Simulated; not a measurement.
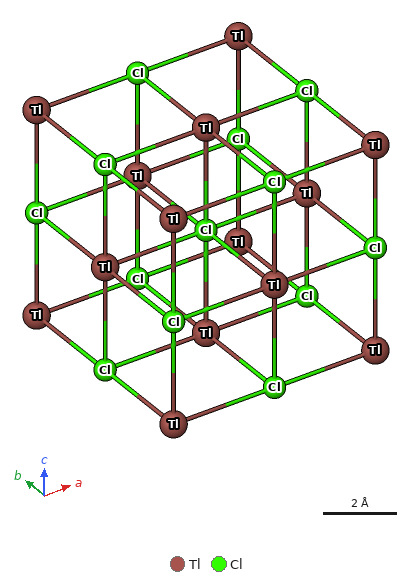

Normal modes of a crystal of TlCl (a generated structure), space group Fm-3m (No. 225), at the zone centre. Style: ball-and-stick. Shown: the conventional cell (4 times the calculation's cell), from a free direction. Lengths and directions refer to the drawn axes.

These are results of DFT PBE+D3(BJ), scalar-relativistic, plane waves, PAW, not measurements.

Input file:
```yaml
crystal:
  lattice:
    - [0.0, 3.3634000974, 3.3634251196]
    - [3.3633889988, 0.0, 3.3634251196]
    - [3.3633889988, 3.3634000974, 0.0]
  atoms:
    - { symbol: Tl, position: [0.0, 0.0, 0.0] }
    - { symbol: Cl, position: [0.5, 0.5, 0.5] }
basis:
  ecutwfc: 420
kpoints:
  mp_grid: { grid: [8, 8, 8] }
hamiltonian:
  xc: pbe
  dispersion: d3bj
scf:
  occupations: { method: fixed }
output:
  eigenvalues: true
phonons:
  method: dfpt
  dielectric: true
  rigid_motions: translations
  eigenvectors: true
```

Launched with:
```bash
dft run input.yaml --threads 1 --pin off --max-ram 2048MiB --backend cpu --events-out ev --progress --plain --runs-dir out
```

Frequencies are those without the non-analytic (LO–TO) term.

### Which optical modes does it have, at what frequencies, and is it stable there?

The calculation's cell holds 2 atoms, so there are 3 optical modes, in 1 level. The optical modes span T₁u. No level is unstable.

```csv
level,symmetry,frequency (cm⁻¹),activity
1,T₁u,26,infrared-active
```

The modes drawn as arrows (one member of each degenerate set):

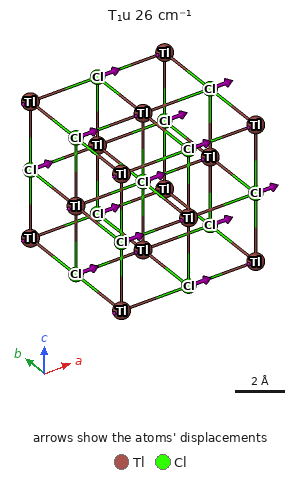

The PBE+D3(BJ) phonon run behind this took 2.8 min of wall time on one thread of Arm Neoverse V1, with a peak memory of 0.87 GiB. The host was shared with other jobs. The program was a development build.
